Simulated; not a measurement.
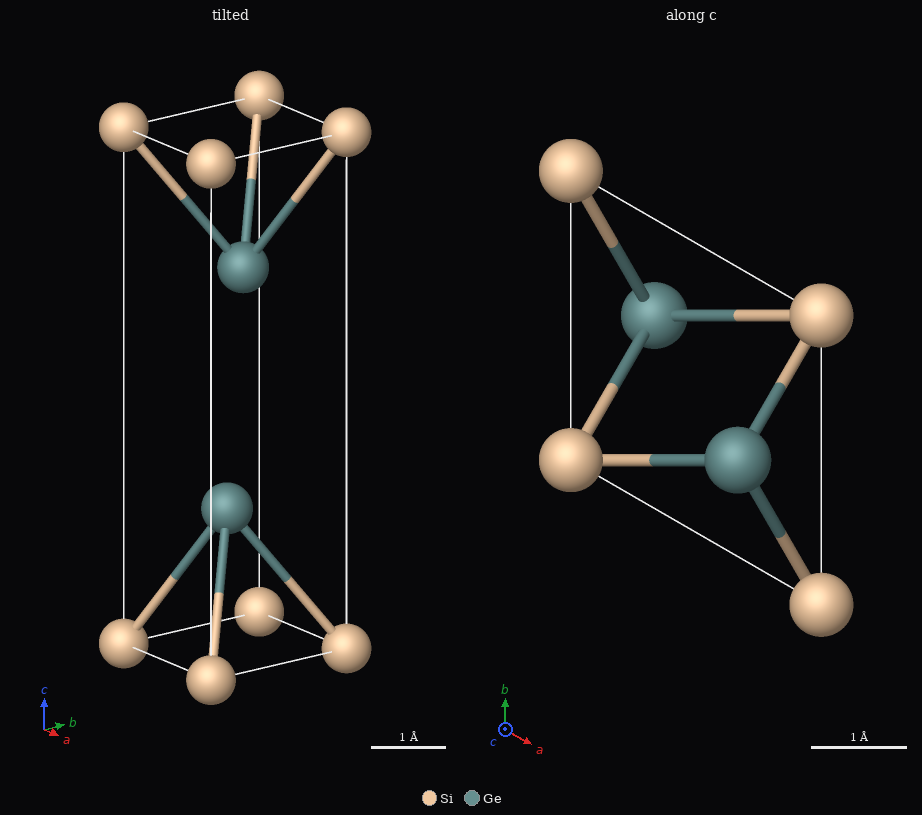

The crystal in a ball-and-stick representation, seen slightly off an axis and along the c axis. Lines trace the edges of the conventional unit cell. Cell: a = 3.05 Å, b = 3.05 Å, c = 7.11 Å, α = 90.00°, β = 90.00°, γ = 120.00°.

It derives from a structure type filled with these elements by a generator (whether the compound takes this form wasn't checked). Earlier steps of the study may have refined or changed the cell and positions. An electronic-structure calculation with the program was run on it.

**Explain the picture.**

Its composition is SiGe2. Symmetry: P-3m1 (No. 164), primitive hexagonal lattice. Counting shared atoms by their share gives 1 Si, 2 Ge, or 3 atoms. Si is linked to six Ge at about 2.7 Å. The Ge atoms are each bonded to three Si in a trigonal pyramidal arrangement at about 2.7 Å. The contacts within bonding distance build SiGe2 layers parallel to (001).

Run with an electronic-structure code, DFT PBE, scalar-relativistic, plane waves, PAW and these settings: E_cut = 420 eV, Brillouin-zone sampling on an 18×18×8 mesh, Gaussian smearing of 0.1 eV, no spin polarisation.

**Does it come out as a metal, or with a gap?**

No gap: in this calculation bands cross the Fermi level.

**List the Bader charges.**

Si -0.06 e; Ge +0.03 e.

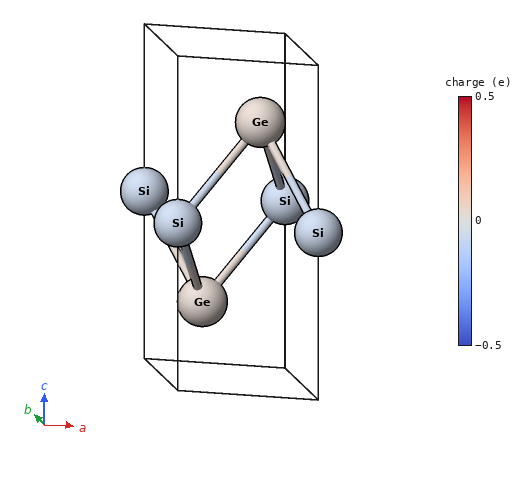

The atoms coloured by those charges. The run's cell of 3 atoms is drawn, so axes and origin can differ from the first picture.

**Can this geometry be taken as optimised?**

Yes. All forces vanish to within 0.01 eV/Å. The pressure is 0.0 GPa, close to zero.

Time and hardware: the PBE single point behind this (3 atoms in its input) needed 1.9 min of wall time on one thread of AMD EPYC 7571, with a peak memory of 0.71 GiB. Launch command: `dft run input.yaml --threads 1 --pin off --max-ram 2560MiB --backend cpu --events-out ev --progress --plain --runs-dir out`. The host was shared, and the program was a development build.
